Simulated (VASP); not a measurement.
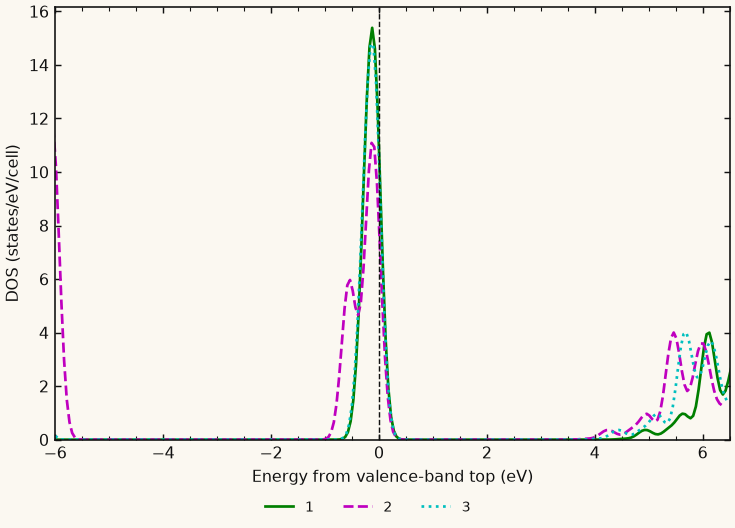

Total densities of states of CsBr, space group F-43m, 2 atoms in the cell, zincblende type, by three methods on the same cell. The curves are built from the levels of the k mesh with Gaussians 0.3 eV wide, which also blur the band edges. Each is counted from its own valence-band top.

> Which curve is which? The methods: PBEsol (VASP), PBE+SOC (VASP), r2SCAN (VASP).

1 is r2SCAN (VASP); 2 is PBE+SOC (VASP); 3 is PBEsol (VASP). r2SCAN (VASP) gives a gap of 4.55 eV, PBE+SOC (VASP) gives a gap of 3.85 eV and PBEsol (VASP) gives a gap of 4.04 eV.

Settings. r2SCAN (VASP): DFT, r2SCAN, plane waves, PAW, 6×6×6 k mesh, 520 eV cutoff, Gaussian smearing of 0.01 eV (VASP). PBE+SOC (VASP): DFT, PBE with spin-orbit coupling, plane waves, PAW, 6×6×6 k mesh, 520 eV cutoff (VASP). PBEsol (VASP): DFT, PBEsol, plane waves, PAW, 6×6×6 k mesh, 520 eV cutoff, Gaussian smearing of 0.01 eV (VASP 6.6.1).

Run times: 3 timed runs behind this (inputs of 2 atoms) took 58 s to 7.8 min of wall time each, on one MPI rank of Intel Xeon Platinum 8488C. The hosts were shared, so the times are rough.
